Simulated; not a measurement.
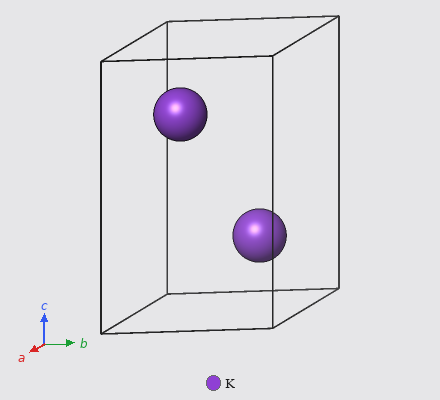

K (P6_3/mmc, No. 194): the geometry given to an electronic-structure calculation, possibly off equilibrium; the starting structure was generated, so it need not be a known form of this composition.

```cif
data_structure
_symmetry_space_group_name_H-M 'P6_3/mmc'
_symmetry_Int_Tables_number 194
_cell_length_a 4.7597
_cell_length_b 4.7597
_cell_length_c 7.7400
_cell_angle_alpha 90.000
_cell_angle_beta 90.000
_cell_angle_gamma 120.000
_cell_volume 151.86
loop_
_atom_site_label
_atom_site_type_symbol
_atom_site_symmetry_multiplicity
_atom_site_Wyckoff_symbol
_atom_site_fract_x
_atom_site_fract_y
_atom_site_fract_z
_atom_site_occupancy
K1 K 2 c 0.33333 0.66667 0.25000 1
```

Question: What will an integrated-DPC-like image along [101] show? Simulated as the projected potential of neutral atoms (B = 0.8 Å²) blurred by a 0.72 Å probe, the thin-sample limit of integrated differential phase contrast. A slight drift was added.

Answer: The columns repeat on a centred rectangular net of 4.05 × 8.24 Å (plane group c2mm). All columns are alike (K). The shortest distance between visible columns is 1.37 Å in projection. Along the beam the structure repeats every 9.09 Å (by the cell; the image doesn't show it).

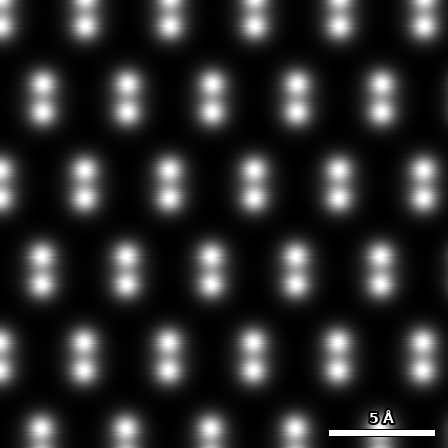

The simulated image.

Cost: the run behind this (2 atoms in its input) took 4.5 s on 2 threads (processor not recorded). The program was a development build.
